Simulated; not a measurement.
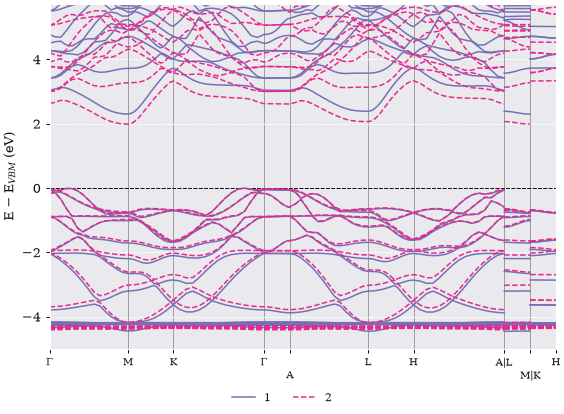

Band structures of Lu₂Se₃, space group P-3m1 (No. 164), 5 atoms in the cell (a = 4.051 Å, c = 10.605 Å (hexagonal axes)), by two methods on the same cell. Each is counted from its own valence-band top.

Which curve is which? The methods: r2SCAN, BLYP.

1 is r2SCAN; 2 is BLYP. r2SCAN gives a gap of 2.30 eV along the path and BLYP gives a gap of 1.99 eV along the path.

Settings. r2SCAN: built-in PAW, no spin polarisation, no spin-orbit coupling, 6×6×3 k mesh, 500 eV cutoff, Fermi-Dirac smearing of 0.05 eV. BLYP: built-in PAW, no spin polarisation, no spin-orbit coupling, 6×6×3 k mesh, 420 eV cutoff, Fermi-Dirac smearing of 0.05 eV.

Bands are joined in order of energy. Spin-orbit coupling is left out, which matters for Lu and Se. The PAW data sets were made with another functional. LDA, GGA and most meta-GGA functionals understate gaps. Semilocal functionals put the filled 4f levels of Lu too high. The cell was built by a generator and needn't be a form met in nature.

Wall-clock times with 5 atoms in the input: BLYP band structure, 53 s; r2SCAN band structure, 56 s. They ran on 2 threads of Arm Neoverse N1. The times give a sense of scale, and aren't a controlled comparison. The hosts were shared with other jobs. The program was a development build.
